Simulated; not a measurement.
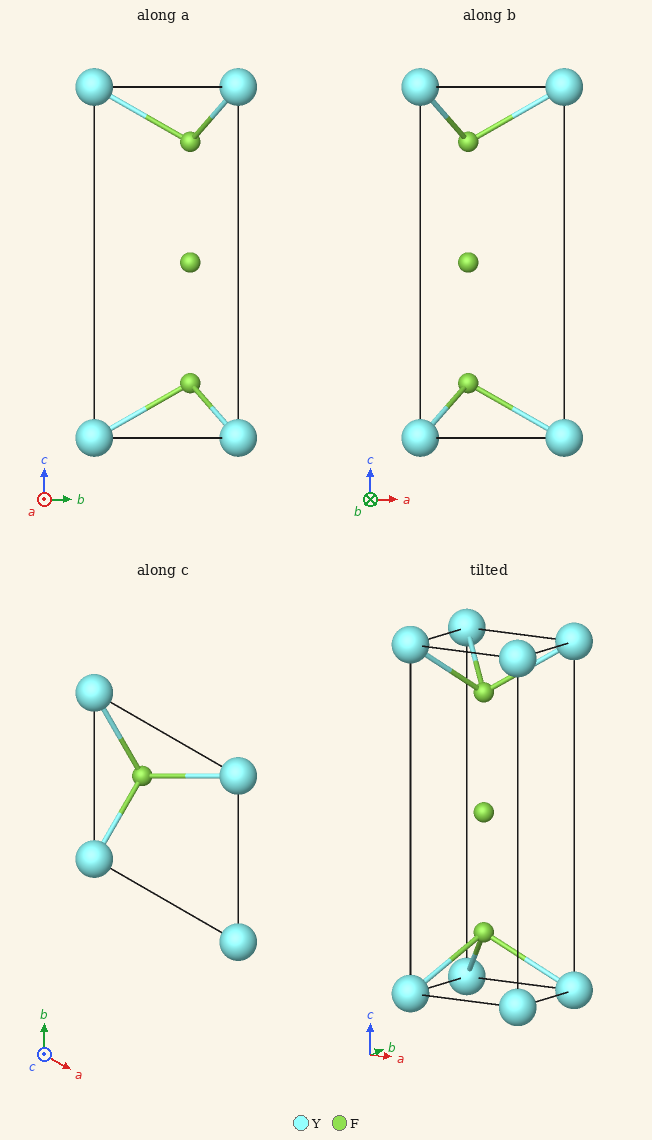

A ball-and-stick picture of a crystal structure, seen along the a axis, along the b axis, along the c axis and slightly off an axis. Thin lines show the conventional unit cell, with boundary atoms drawn in all their periodic places.

Lattice parameters: a = 3.4816 Å, b = 3.4816 Å, c = 7.3520 Å, α = 90.000°, β = 90.000°, γ = 120.000°.

Put the structure into a CIF in P1 with every atom of the cell, with free fractional coordinates to two decimals.

```cif
data_structure
_symmetry_space_group_name_H-M 'P 1'
_symmetry_Int_Tables_number 1
_cell_length_a 3.4816
_cell_length_b 3.4816
_cell_length_c 7.3520
_cell_angle_alpha 90.000
_cell_angle_beta 90.000
_cell_angle_gamma 120.000
_cell_volume 77.18
loop_
_atom_site_label
_atom_site_type_symbol
_atom_site_fract_x
_atom_site_fract_y
_atom_site_fract_z
_atom_site_occupancy
Y1 Y 0.00 0.00 0.00 1
F1 F 0.3333 0.6667 0.84 1
F2 F 0.3333 0.6667 0.16 1
F3 F 0.3333 0.6667 0.50 1
```

Source of the structure: a random cell made by a generator, so it need not be a real form of the compound. Earlier steps of the study may have refined or changed the cell and positions. It was the input of a calculation with the program.

Time and hardware: the run behind this (4 atoms in its input, 3 SCF iterations) took 1.8 min of wall time on one thread of Intel Xeon Platinum 8488C (Sapphire Rapids), with a peak memory of 0.8 GiB. Launch command: `dft run input.yaml --threads 1 --pin off --max-ram 2560MiB --backend cpu --events-out ev --progress --plain --runs-dir out`. The host was shared, and the program was a development build.
